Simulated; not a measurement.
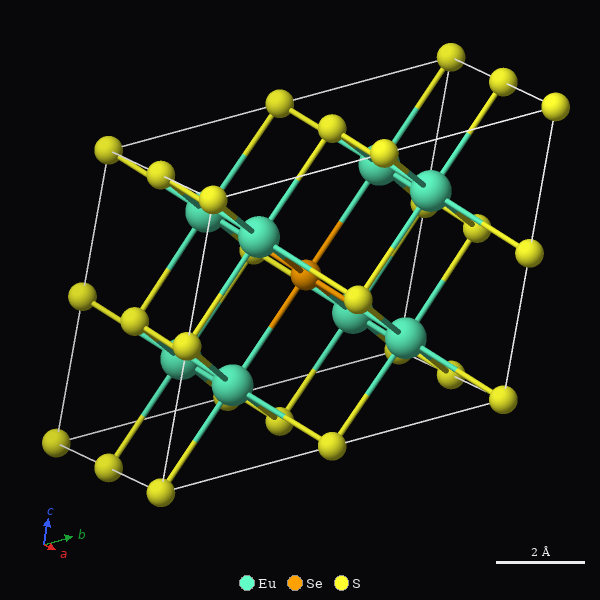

An orthographic ball-and-stick view of the structure, slightly off an axis. The parallelepiped is the supercell. The host is EuS, in a cell of 16 sites, and the cell is neutral.

### What defect is present?

Selenium on a sulfur site (a substitutional impurity). It is bonded to six Eu in an octahedral arrangement at about 3.0 Å.

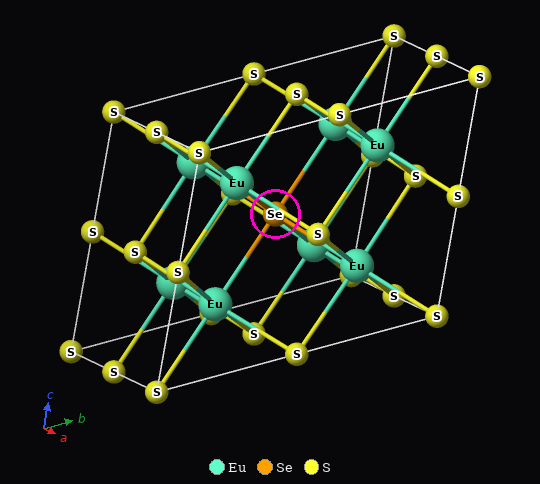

The same cell with a ring at the defect's site.

The atoms were relaxed in the host's cell with DFT PBE+U, scalar-relativistic, plane waves, PAW.

Run time: the PBE+U relaxation behind this took 14 s (wall time) on 8 threads of Intel Xeon 6975P-C (Granite Rapids). Shared machine; development build.
